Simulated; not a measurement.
# Photoemission of Si(111) with OH on 50 % of the top atoms and H on the rest

Aim: core-level components, unfolded bands and work function of Si(111) with OH on 50 % of the top atoms and H on the rest.

Method: DFT, PBE, plane-wave PAW, default files, scalar-relativistic.

## 1. Starting point

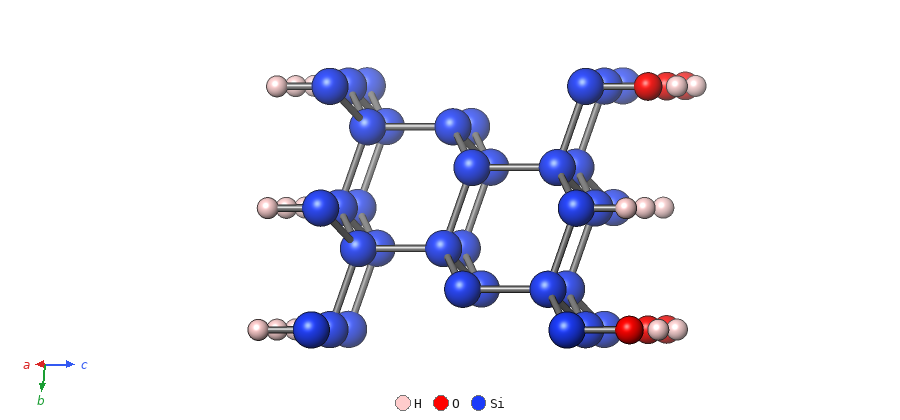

Start, viewed from the side, with the c axis across the page; hydrogen pink, oxygen red, silicon blue. Some periodic images of atoms are drawn too.

The cell holds 34 atoms: 8 H, 2 O and 24 Si. Cell: a = 7.679 Å, b = 7.679 Å, c = 24.634 Å, α = 90.0°, β = 90.0°, γ = 60.0°. It derives from Si. How the cell was made: terminated face; group: OH; share of top atoms: 0.5; rest: H; oxygen in back bonds: 0; lower face: H. Regions: ad, 6 atoms (2 O and 4 H); L1, 4 atoms (4 Si); L2, 4 atoms (4 Si); L3, 4 atoms (4 Si); mid, 4 atoms (4 Si); rest, 12 atoms (8 Si and 4 H). Vacuum lies along c.

## 2. Relaxation

Levels and vacuum steps follow bond lengths, so the atoms are relaxed first. 12 atoms are held to stand for the bulk. A dipole correction cancels the field between unlike faces.

Input file input.yaml:

```yaml
crystal:
  lattice:
    - [7.6791796437, 0.0, 0.0]
    - [3.8395898218, 6.6503646517, 0.0]
    - [0.0, 0.0, 24.6337769138]
  atoms:
    - { symbol: H, position: [0.114595574, 0.0, 0.715837323] }
    - { symbol: H, position: [0.614595574, 0.0, 0.715837323] }
    - { symbol: O, position: [0.0, 0.0, 0.699599455] }
    - { symbol: O, position: [0.5, 0.0, 0.699599455] }
    - { symbol: H, position: [0.0, 0.5, 0.685391322] }
    - { symbol: H, position: [0.5, 0.5, 0.685391322] }
    - { symbol: Si, position: [0.0, 0.0, 0.629776626] }
    - { symbol: Si, position: [0.5, 0.0, 0.629776626] }
    - { symbol: Si, position: [0.0, 0.5, 0.629776626] }
    - { symbol: Si, position: [0.5, 0.5, 0.629776626] }
    - { symbol: Si, position: [0.833333333, 0.333333333, 0.597960434] }
    - { symbol: Si, position: [0.333333333, 0.333333333, 0.597960434] }
    - { symbol: Si, position: [0.833333333, 0.833333333, 0.597960434] }
    - { symbol: Si, position: [0.333333333, 0.833333333, 0.597960434] }
    - { symbol: Si, position: [0.833333333, 0.333333333, 0.502511856] }
    - { symbol: Si, position: [0.333333333, 0.333333333, 0.502511856] }
    - { symbol: Si, position: [0.833333333, 0.833333333, 0.502511856] }
    - { symbol: Si, position: [0.333333333, 0.833333333, 0.502511856] }
    - { symbol: Si, position: [0.166666667, 0.166666667, 0.470695663] }
    - { symbol: Si, position: [0.666666667, 0.166666667, 0.470695663] }
    - { symbol: Si, position: [0.166666667, 0.666666667, 0.470695663] }
    - { symbol: Si, position: [0.666666667, 0.666666667, 0.470695663] }
    - { symbol: Si, position: [0.166666667, 0.166666667, 0.375247085] }
    - { symbol: Si, position: [0.666666667, 0.166666667, 0.375247085] }
    - { symbol: Si, position: [0.166666667, 0.666666667, 0.375247085] }
    - { symbol: Si, position: [0.666666667, 0.666666667, 0.375247085] }
    - { symbol: Si, position: [0.0, 0.0, 0.343430893] }
    - { symbol: Si, position: [0.5, 0.0, 0.343430893] }
    - { symbol: Si, position: [0.0, 0.5, 0.343430893] }
    - { symbol: Si, position: [0.5, 0.5, 0.343430893] }
    - { symbol: H, position: [0.0, 0.0, 0.284162677] }
    - { symbol: H, position: [0.5, 0.0, 0.284162677] }
    - { symbol: H, position: [0.0, 0.5, 0.284162677] }
    - { symbol: H, position: [0.5, 0.5, 0.284162677] }
kpoints:
  mp_grid: { grid: [3, 3, 1] }
scf:
  occupations: { method: fermi_dirac, width: 0.02 }
  n_extra_bands: 24
hamiltonian:
  xc: pbe
  pseudopotentials: { kind: paw }
output:
  forces: true
  write_potential: true
  volumetric_format: []
efield:
  axis: 3
  dipole_correction: true
relax:
  f_tol: 0.03
  max_steps: 70
  constraints: [{ sites: [22, 23, 24, 25, 26, 27, 28, 29, 30, 31, 32, 33] }]
```

Started as:

```console
$ dft run input.yaml --threads 4 --pin off --max-ram 11264MiB --backend cpu --events-out ev --progress --plain --runs-dir out
```

Numbers of over 12 decimals in the logs are rounded to 6 here.

The log of the run:

```text
scf.n_extra_bands = 24 over 58 filled bands (N_el = 116.0): the run solves 82 bands
Engine: dft, aarch64-unknown-linux-gnu
Pseudopotentials: kind: paw
Pseudopotential: H, paw, valence charge 1, recommended cutoff 420 eV (normal), H.paw
Pseudopotential: O, paw, valence charge 6, recommended cutoff 420 eV (normal), O.paw
Pseudopotential: Si, paw, valence charge 4, recommended cutoff 420 eV (normal), Si.paw
Functional definition: PBE
  parameter kappa = 0.804
  parameter beta = 0.066725
  exchange = pbe_x(kappa = kappa, mu = beta*pi^2/3)
  correlation = pbe_c(beta = beta)
Crystal: 34 atoms, lattice volume = 1258.031 Å³
Basis set: ecut = 420 eV, 24545 PW (Γ), exchange–correlation on 108×108×360 points (8 copies of the dense FFT grid, shifted against one another)
Bands: 82, of which v1, the nominal top of the filled ones, is band 58 counted from 1 (57 counted from 0)
Symmetry: 2 space group operations
Space group: P1 (ITA 1), of the structure as read, at distance tolerance 1.1e-4 Å
k-points: 5 of 9 (time reversal used)
Non-local potential: H, projectors of the file, l = 0: 2, l = 1: 1
Non-local potential: O, projectors of the file, l = 0: 2, l = 1: 2, l = 2: 1
Non-local potential: Si, projectors of the file, l = 0: 2, l = 1: 2, l = 2: 2
PAW form: soft (Blöchl's): semilocal exchange-correlation on the pseudo side does not see the compensation charge
PAW one-centre angular grid: H, 110 points (default); XC on 64 Gauss nodes
PAW one-centre angular grid: O, 110 points (default); XC on 64 Gauss nodes
PAW one-centre angular grid: Si, 110 points (default); XC on 64 Gauss nodes
Initial density: superposition of atomic densities (neutral atoms: chi_scale 0, normalization atom), corrected by the library's trained network
Initial wavefunctions: pseudopotential atomic-orbital guess
Functional: x = pbe(κ = 0.804, μ = 0.219515), c = pbe(β = 0.066725)
SCF iter   1: F=—  HF=-16521.043934 eV  |F-HF|=—  |Δ(HF+E_count)|=         —  Δρ=2.03e-3  dr2=4.96e-1  ethr=1.77e-3  p=-0.078 e·Å  D=-1.13e-2 V/Å  ΔV_dip=0.28 eV  dr2_dipole=1.61e-2  V_vac-E_F(+/−)=3.96/3.69 eV  ⟨swp⟩=8.4  Hψ=2334  notcnv=0  defer=26
efield: sawtooth ramp at fractional position 0.9500 (placed from the atoms, in the widest stretch of the axis that holds none; the zero of the levels goes with the place), width 0.1000; the density the first Hamiltonian is built on has a dipole p = -0.078 e·Å; the dipole correction subtracts the counter field D = -1.13e-2 V/Å, which shifts the + side's vacuum level by +0.28 eV against the − side's; the planar-averaged density in the ramp window peaks in size at 1.4e-5 e/Å³
preconditioner: auto → Resta (q_TF=auto, 1.834 Å⁻¹)  ε∞=2.9  [insulator: Δε(μ)=1.058 eV  Ē_g=8.023 eV  σ=0.020 eV  W_gap=1.00  n_scr=134 (ndim 8)  ℏωp=11.1 eV  f_vac=0.511  D(μ)=0.00/eV (n_scr^D=0)  ε∞_Penn≈2.9  vacuum switching on, ρ_ref=4.7e-3 e/Å³]
SCF iter   2: F=—  HF=-16520.974940 eV  |F-HF|=—  |Δ(HF+E_count)|=   6.90e-2  Δρ=9.67e-4  dr2=3.65e-2  ethr=4.27e-4  p=0.002 e·Å  D=2.75e-4 V/Å  ΔV_dip=-0.01 eV  dr2_dipole=5.21e-3  V_vac-E_F(+/−)=4.17/4.17 eV  ⟨swp⟩=3.4  Hψ=613  notcnv=0  defer=81
SCF iter   3: F=—  HF=-16520.972011 eV  |F-HF|=—  |Δ(HF+E_count)|=   2.93e-3  Δρ=3.96e-4  dr2=3.40e-3  ethr=3.14e-5  p=-0.036 e·Å  D=-5.12e-3 V/Å  ΔV_dip=0.13 eV  dr2_dipole=7.36e-4  V_vac-E_F(+/−)=4.19/4.06 eV  ⟨swp⟩=3.0  Hψ=573  notcnv=0  defer=81
SCF iter   4: F=—  HF=-16520.972581 eV  |F-HF|=—  |Δ(HF+E_count)|=   5.70e-4  Δρ=2.16e-4  dr2=1.23e-3  ethr=2.93e-6  p=-0.019 e·Å  D=-2.79e-3 V/Å  ΔV_dip=0.07 eV  dr2_dipole=1.48e-4  V_vac-E_F(+/−)=4.18/4.11 eV  ⟨swp⟩=2.2  Hψ=638  notcnv=0  defer=81
SCF iter   5: F=—  HF=-16520.973005 eV  |F-HF|=—  |Δ(HF+E_count)|=   4.24e-4  Δρ=1.07e-4  dr2=1.70e-4  ethr=1.06e-6  p=-0.024 e·Å  D=-3.45e-3 V/Å  ΔV_dip=0.08 eV  dr2_dipole=2.69e-5  V_vac-E_F(+/−)=4.20/4.12 eV  ⟨swp⟩=2.2  Hψ=562  notcnv=0  defer=81
SCF iter   6: F=-16520.972999 eV  HF=-16520.972998 eV  |F-HF|=1.57e-6  |Δ(HF+E_count)|=   7.26e-6  Δρ=3.59e-5  dr2=1.83e-5  ethr=1.94e-8  p=-0.022 e·Å  D=-3.11e-3 V/Å  ΔV_dip=0.08 eV  dr2_dipole=5.42e-7  V_vac-E_F(+/−)=4.20/4.13 eV  ⟨swp⟩=11.0  Hψ=3628  notcnv=0
SCF 1 converged in 6 iterations: F = -16520.972999 eV  dr2 = 1.83e-5
  greatest PAW one-centre occupation: 0.865 electrons in one spin orbital (limit 2), on the O atom at site 3 (counted from 0), in its partial waves of l = 0
relax step   1: F+E_penalty+E_count = -16520.97299922 eV  Δ(F+E_penalty+E_count) = +0.000e0 eV  max|allowed force component| = 2.873e0 eV/Å  Δτ_max = 0.0000 Å  (6 SCF iters, dr2 threshold 2.25e-5 eV, accepted)
Initial density: handed on by an earlier stage of this run
Initial wavefunctions: those handed on with the density
iter 1 solved again at ethr=4.10e-4 eV; its pass at ethr=3.10e-3 eV (dr2=4.75e-1 eV) is discarded
SCF iter   1: F=—  HF=-16521.389361 eV  |F-HF|=—  |Δ(HF+E_count)|=         —  Δρ=9.01e-3  dr2=4.74e-1  ethr=4.10e-4  p=-0.022 e·Å  D=-3.11e-3 V/Å  ΔV_dip=0.08 eV  dr2_dipole=2.48e-4  V_vac-E_F(+/−)=4.18/4.10 eV  ⟨swp⟩=2.0  Hψ=1734  notcnv=0  defer=79
efield: sawtooth ramp at fractional position 0.9500 (handed on by an earlier solve), width 0.1000; the density the first Hamiltonian is built on has a dipole p = -0.022 e·Å; the dipole correction subtracts the counter field D = -3.11e-3 V/Å, which shifts the + side's vacuum level by +0.08 eV against the − side's; the planar-averaged density in the ramp window peaks in size at 1.7e-6 e/Å³
preconditioner: auto → Resta (q_TF=auto, 1.834 Å⁻¹)  ε∞=2.9  [insulator: Δε(μ)=1.045 eV  Ē_g=7.983 eV  σ=0.020 eV  W_gap=1.00  n_scr=134 (ndim 8)  ℏωp=11.1 eV  f_vac=0.509  D(μ)=0.00/eV (n_scr^D=0)  ε∞_Penn≈2.9  vacuum switching on, ρ_ref=4.6e-3 e/Å³]
SCF iter   2: F=—  HF=-16521.290594 eV  |F-HF|=—  |Δ(HF+E_count)|=   9.88e-2  Δρ=4.36e-3  dr2=9.82e-2  ethr=4.09e-4  p=-0.003 e·Å  D=-3.80e-4 V/Å  ΔV_dip=0.01 eV  dr2_dipole=2.27e-6  V_vac-E_F(+/−)=4.12/4.11 eV  ⟨swp⟩=2.2  Hψ=585  notcnv=0  defer=79
SCF iter   3: F=—  HF=-16521.280911 eV  |F-HF|=—  |Δ(HF+E_count)|=   9.68e-3  Δρ=4.85e-4  dr2=1.95e-3  ethr=8.46e-5  p=0.006 e·Å  D=8.06e-4 V/Å  ΔV_dip=-0.02 eV  dr2_dipole=1.63e-4  V_vac-E_F(+/−)=4.08/4.10 eV  ⟨swp⟩=3.0  Hψ=730  notcnv=0  defer=79
SCF iter   4: F=—  HF=-16521.281481 eV  |F-HF|=—  |Δ(HF+E_count)|=   5.70e-4  Δρ=2.91e-4  dr2=1.61e-3  ethr=1.68e-6  p=0.021 e·Å  D=3.09e-3 V/Å  ΔV_dip=-0.08 eV  dr2_dipole=3.26e-4  V_vac-E_F(+/−)=4.04/4.12 eV  ⟨swp⟩=2.2  Hψ=641  notcnv=0  defer=79
[...]
SCF iter   2: F=—  HF=-16521.380416 eV  |F-HF|=—  |Δ(HF+E_count)|=   9.92e-5  Δρ=3.04e-6  dr2=4.83e-7  ethr=1.10e-9  p=0.026 e·Å  D=3.69e-3 V/Å  ΔV_dip=-0.09 eV  dr2_dipole=1.73e-7  V_vac-E_F(+/−)=4.00/4.10 eV  ⟨swp⟩=2.0  Hψ=623  notcnv=0  defer=77
SCF iter   3: F=-16521.380416 eV  HF=-16521.380416 eV  |F-HF|=2.91e-8  |Δ(HF+E_count)|=   2.73e-8  Δρ=1.91e-6  dr2=7.24e-8  ethr=8.62e-11  p=0.025 e·Å  D=3.67e-3 V/Å  ΔV_dip=-0.09 eV  dr2_dipole=8.86e-9  V_vac-E_F(+/−)=4.01/4.10 eV  ⟨swp⟩=8.0  Hψ=2776  notcnv=0
SCF 11 converged in 3 iterations: F = -16521.380416 eV  dr2 = 7.24e-8
relax step  11: F+E_penalty+E_count = -16521.38041647 eV  Δ(F+E_penalty+E_count) = -1.251e-6 eV  max|allowed force component| = 2.455e-3 eV/Å  Δτ_max = 0.0000 Å  (3 SCF iters, accepted)
NSCF: frozen V_eff on 5 k-points
the band table was solved once a step of the walk had ended and its energy, with any forces and stress, was formed, with the checks that follow a solve (2856 applications of the Hamiltonian). They found nothing against the state; the energy, forces and stress were not computed again (output.eigenvalues in the input reference)
WARN: The output density's exchange-correlation potential varies sharply where the density is thin. Do not read a vacuum level from v_tot or v_xc, or from such a field of the output density. On a cell that repeats whose density bears no net charge and no dipole along the vacuum's axis use v_es (v_loc + v_h of the components); under efield.dipole_correction with no amplitude use v_es + v_field, which holds any externa [...]
SCF converged after 3 iterations
Free energy (F): -16521.380416 eV
Harris-Foulkes:  -16521.380416 eV  (|F-HF|=2.91e-8)
Internal energy: -16521.380416 eV  (E = F + TS)
E sigma→0 (E₀):  -16521.380416 eV
Fermi energy:    0.290750 eV
Dipole field:    D = 0.003717 V/Å  (p = 0.025841 e·Å, saw-weighted, corrected)
Work function:   Φ+ = 4.0045 eV   Φ− = 4.0961 eV
Levels:          The Fermi level and band energies are counted from a zero that moves with the ramp; work functions are not
--- Per-component energies (eV) ---
  E_band       = -671.981474
  E_kinetic    = 1430.444578
  E_local      = -31753.370857  (includes V_loc(G=0)·N_el)
  E_nonlocal   = 732.474190
  E_hartree    = 15227.907198
  E_xc         = -1541.238221
  E_vxc        = -1398.817979  (∫ρ·V_xc dr)
  E_paw        = -12629.438555  (= ΣΔE_a)
  E_vpaw       = -138.414381  (= ΣTr[D̂ρ^β])
  E_aug_tail   = -0.004807  (compensation charges beyond the density's cutoff)
  E_efield     = 0.000048  (sawtooth field / dipole correction)
  E_vefield    = -0.104026  (∫n·V_field dr)
  E_ewald      = 12011.846010
  E_smearing   = -0.000000  (= −TS)
  E_closure    = 0.000000  (closes the sum)
  Σ components = -16521.380416   (vs F -16521.380416, Δ=0.00e0)
--- Forces (eV/Å), atoms counted from 1 ---
  atom   1  H      0.00059420     0.00070785     0.00245498
  atom   2  H      0.00059420     0.00070785     0.00245498
  atom   3  O     -0.00120363     0.00019516    -0.00044237
  atom   4  O     -0.00120363     0.00019516    -0.00044237
  atom   5  H     -0.00073621     0.00029214     0.00025772
  atom   6  H     -0.00073621     0.00029214     0.00025772
  atom   7  Si     0.00111499     0.00044408     0.00062604
  atom   8  Si     0.00111499     0.00044408     0.00062604
  atom   9  Si     0.00040539    -0.00102757    -0.00058496
  atom  10  Si     0.00040539    -0.00102757    -0.00058496
  atom  11  Si    -0.00042251     0.00061497    -0.00194598
  atom  12  Si    -0.00042251     0.00061497    -0.00194598
  atom  13  Si    -0.00076173    -0.00052195     0.00067690
  atom  14  Si    -0.00076173    -0.00052195     0.00067690
  atom  15  Si    -0.00059576     0.00037227     0.00114307
  atom  16  Si    -0.00059576     0.00037227     0.00114307
  atom  17  Si    -0.00048727    -0.00027997    -0.00175959
  atom  18  Si    -0.00048727    -0.00027997    -0.00175959
  atom  19  Si    -0.00010686     0.00147392    -0.00005445
  atom  20  Si    -0.00010686     0.00147392    -0.00005445
  atom  21  Si     0.00027159    -0.00227902    -0.00065315
  atom  22  Si     0.00027159    -0.00227902    -0.00065315
  atom  23  Si     0.00168276    -0.00511570    -0.08273286
  atom  24  Si     0.00168276    -0.00511570    -0.08273286
  atom  25  Si     0.00015897     0.00466231    -0.06716594
  atom  26  Si     0.00015897     0.00466231    -0.06716594
  atom  27  Si    -0.00053586    -0.00154950     0.84947963
  atom  28  Si    -0.00053586    -0.00154950     0.84947963
  atom  29  Si     0.00005525     0.00148079     0.85214668
  atom  30  Si     0.00005525     0.00148079     0.85214668
  atom  31  H      0.00039699     0.00019465    -0.77607461
  atom  32  H      0.00039699     0.00019465    -0.77607461
  atom  33  H      0.00024202     0.00033441    -0.77543982
  atom  34  H      0.00024202     0.00033441    -0.77543982
  max |Σ_I F_I| component: 1.45e-4 eV/Å
--- Band table (eV; the first three rows and the last of 5) ---
  k-point 0: bands = [... 54 lower, -0.6889, -0.6576, -0.2559, -0.2314, 0.8226, 0.8318, 0.8377, 1.3050, ... 20 higher]
  k-point 1: bands = [... 54 lower, -1.5581, -1.2958, -1.1649, -0.6498, 0.9514, 1.5361, 1.6474, 1.7500, ... 20 higher]
  k-point 2: bands = [... 54 lower, -1.5739, -1.2475, -1.1545, -0.6352, 0.9729, 1.5818, 1.5924, 1.7417, ... 20 higher]
  k-point 4: bands = [... 54 lower, -1.9005, -1.5653, -1.4689, -1.4095, 1.8946, 1.9317, 2.2941, 2.3497, ... 20 higher]
--- Relaxed structure (11 steps of the walk, 11 accepted, 0 SCFs on fresh bases) ---
  F+E_penalty+E_count = -16521.38041647 eV   max|allowed force component| = 2.455e-3 eV/Å
  atoms:
    - { symbol: H, position: [0.085149, 0.013832, 0.719101] }
    - { symbol: H, position: [0.585149, 0.013832, 0.719101] }
    - { symbol: O, position: [-0.011614, -0.00947895, 0.699798] }
    - { symbol: O, position: [0.488386, -0.00947895, 0.699798] }
    - { symbol: H, position: [0.00110561, 0.497807, 0.691762] }
    - { symbol: H, position: [0.501106, 0.497807, 0.691762] }
    - { symbol: Si, position: [-0.000562578, -0.00256071, 0.631504] }
    - { symbol: Si, position: [0.499437, -0.00256071, 0.631504] }
    - { symbol: Si, position: [0.00117901, 0.498080, 0.630714] }
    - { symbol: Si, position: [0.501179, 0.498080, 0.630714] }
    - { symbol: Si, position: [0.834630, 0.331151, 0.599434] }
    - { symbol: Si, position: [0.334630, 0.331151, 0.599434] }
    - { symbol: Si, position: [0.832838, 0.831646, 0.599500] }
    - { symbol: Si, position: [0.332838, 0.831646, 0.599500] }
    - { symbol: Si, position: [0.833709, 0.332949, 0.503535] }
    - { symbol: Si, position: [0.333709, 0.332949, 0.503535] }
    - { symbol: Si, position: [0.833106, 0.833877, 0.503456] }
    - { symbol: Si, position: [0.333106, 0.833877, 0.503456] }
    - { symbol: Si, position: [0.166685, 0.166937, 0.471029] }
    - { symbol: Si, position: [0.666685, 0.166937, 0.471029] }
    - { symbol: Si, position: [0.166772, 0.666589, 0.471127] }
    - { symbol: Si, position: [0.666772, 0.666589, 0.471127] }
    - { symbol: Si, position: [0.166666667, 0.166667, 0.375247] }
    - { symbol: Si, position: [0.666667, 0.166667, 0.375247] }
    - { symbol: Si, position: [0.166667, 0.666667, 0.375247] }
    - { symbol: Si, position: [0.666667, 0.666667, 0.375247] }
    - { symbol: Si, position: [0.0, 0.0, 0.343431] }
    - { symbol: Si, position: [0.500000, 0.0, 0.343431] }
    - { symbol: Si, position: [-2.7755575615628914e-17, 0.500000, 0.343431] }
    - { symbol: Si, position: [0.500000, 0.500000, 0.343431] }
    - { symbol: H, position: [0.0, 0.0, 0.284162677] }
    - { symbol: H, position: [0.500000, 0.0, 0.284162677] }
    - { symbol: H, position: [-2.7755575615628914e-17, 0.500000, 0.284162677] }
    - { symbol: H, position: [0.500000, 0.500000, 0.284162677] }
```

The job ended after 2 min (4 threads of Arm Neoverse V2, shared host; peak memory 2.3 GiB; 7.8 min of CPU time).

Relaxation path:

```csv
step,energy less that of the first step (eV),largest force component (eV/Å)
1,0.0000,2.8733
2,-0.3082,1.1015
3,-0.3651,0.7542
4,-0.3829,0.6430
5,-0.3975,0.3592
6,-0.4011,0.2791
7,-0.4062,0.0293
8,-0.4062,0.0292
9,-0.4069,0.0595
10,-0.4074,0.0025
11,-0.4074,0.0025
```

The run keeps the 2 symmetry operations that it works with, so distortions that break them were not tested.

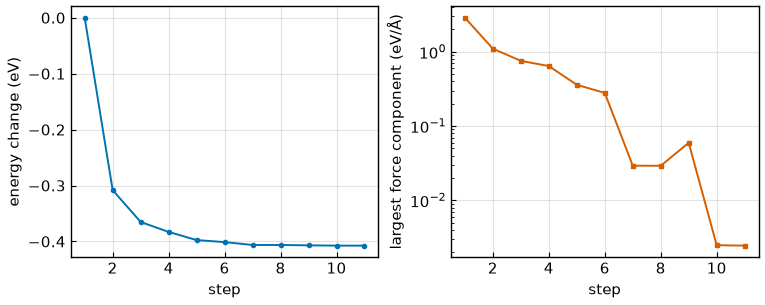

Energy and largest force along the relaxation.

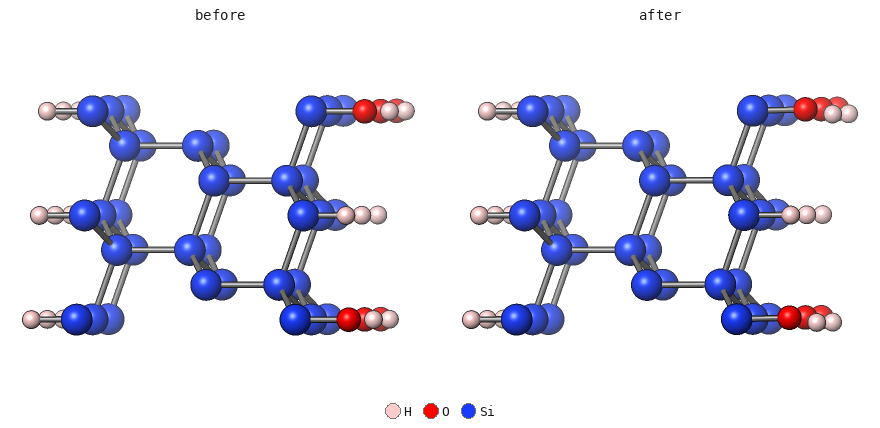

Before and after, at one scale.

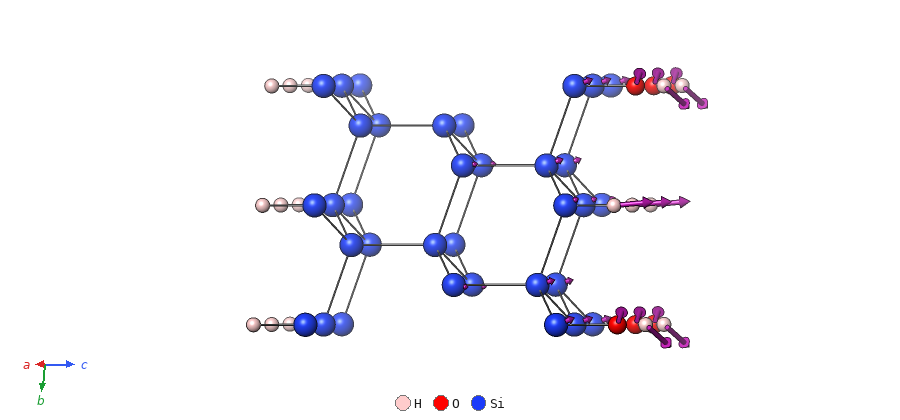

Displacements in the relaxation, exaggerated; the longest in the cell stands for 0.21 Å. Some periodic images of atoms are drawn too.

The atoms that moved most (Å):

```csv
atom,dx,dy,dz,length
H2,-0.173,0.092,0.080,0.212
H1,-0.173,0.092,0.080,0.212
H5,0.000,-0.015,0.157,0.158
H6,0.000,-0.015,0.157,0.158
O4,-0.126,-0.063,0.005,0.141
O3,-0.126,-0.063,0.005,0.141
Si8,-0.014,-0.017,0.043,0.048
Si7,-0.014,-0.017,0.043,0.048
```

Numbers from this step:

```
free energy                                                         : -16521.3804 eV
Fermi energy                                                        : 0.2907 eV
symmetry operations                                                 : 2
gap on the k-mesh                                                   : 1.054 eV
ionisation potential, upper face                                    : 4.527 eV
upper vacuum level less the lowest empty level (Kohn–Sham affinity) : 3.473 eV
ionisation potential, lower face                                    : 4.618 eV
```

The relaxation ends 12 meV an atom lower, with a largest force component of 0.0025 eV/Å on the free atoms.

(Part 1 of 3 ends here.)

[Logs are printed without paths, hosts, clocks, repeated set-up lines and the standing remarks that a program may print on its own settings, such as how far it seeks lower states.]

[Hosts, paths, dates, database ids (printed as entryN), source tags and the programs' standing remarks are cut or masked in the printed files.]

[Maps of the electrostatic potential energy from the program leave out the sawtooth potential of an applied field or a dipole correction, so their vacuum need not be flat; work functions include it.]
